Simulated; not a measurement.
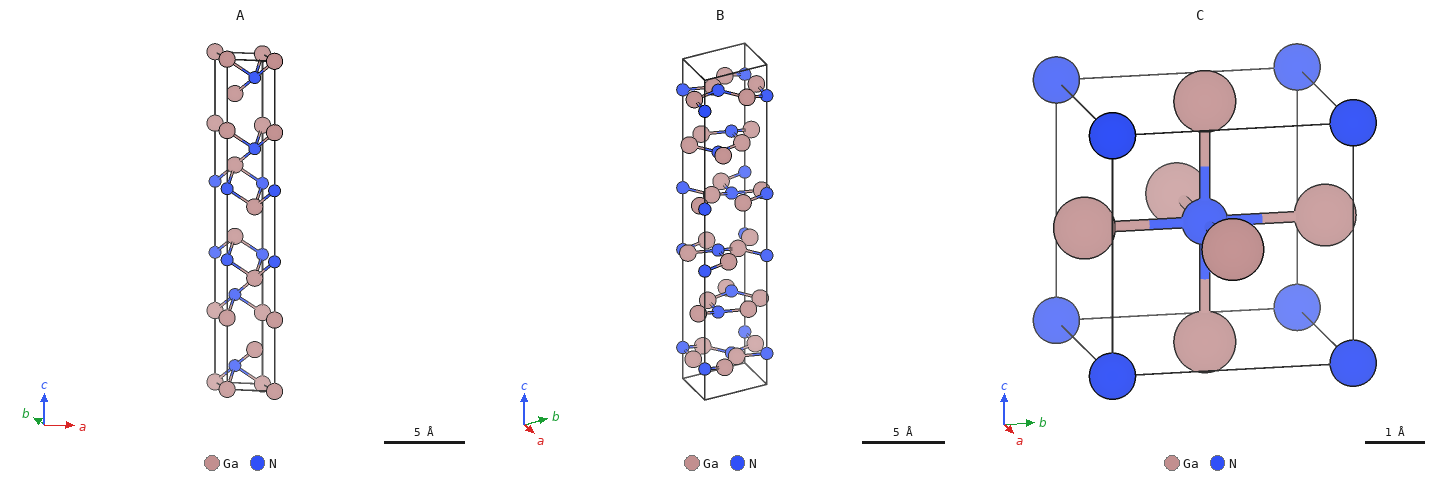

Three structures of Ga3N2, each relaxed to rest (conventional cells in solid outline, small ones repeated, each panel with its own scale). Method: DFT PBE, scalar-relativistic, plane waves, PAW, without spin polarisation.

Question: Give the type and space group of each panel.

Answer: A: 15 atoms a cell on a rhombohedral (trigonal R) lattice, R-3m; B: 30 atoms a cell on a rhombohedral (trigonal R) lattice, R-3c; C: 5 atoms a cell on a primitive cubic lattice, Pm-3m.

Question: Which of these is lowest in energy, and how far above it do the others lie?

Answer: A, then B (+200 meV/atom) and C (+1065 meV/atom), energies at zero smearing.

Question: Collect the results in a table.

Answer:
| panel | structure | E − E(lowest) (meV/atom) | volume (Å³/atom) | gap (eV) |
| --- | --- | --- | --- | --- |
| A | R-3m | 0 | 11.6 | metal |
| B | R-3c | 200 | 16.6 | metal |
| C | Pm-3m | 1065 | 14.8 | metal |

Some of these may be structure types tried for this composition rather than known phases, and the most stable form need not be among them. Gaps are taken on the k-mesh, the band path or extra points of each run.

Time and hardware: 3 timed runs behind this (PBE cell relaxation; inputs of 5 to 10 atoms) needed 8 s to 5 min of wall time each, on one thread of AMD EPYC 9B45 (Zen 5) or Intel Xeon 6975P-C (Granite Rapids). The hosts were shared with other jobs. The program was a development build.
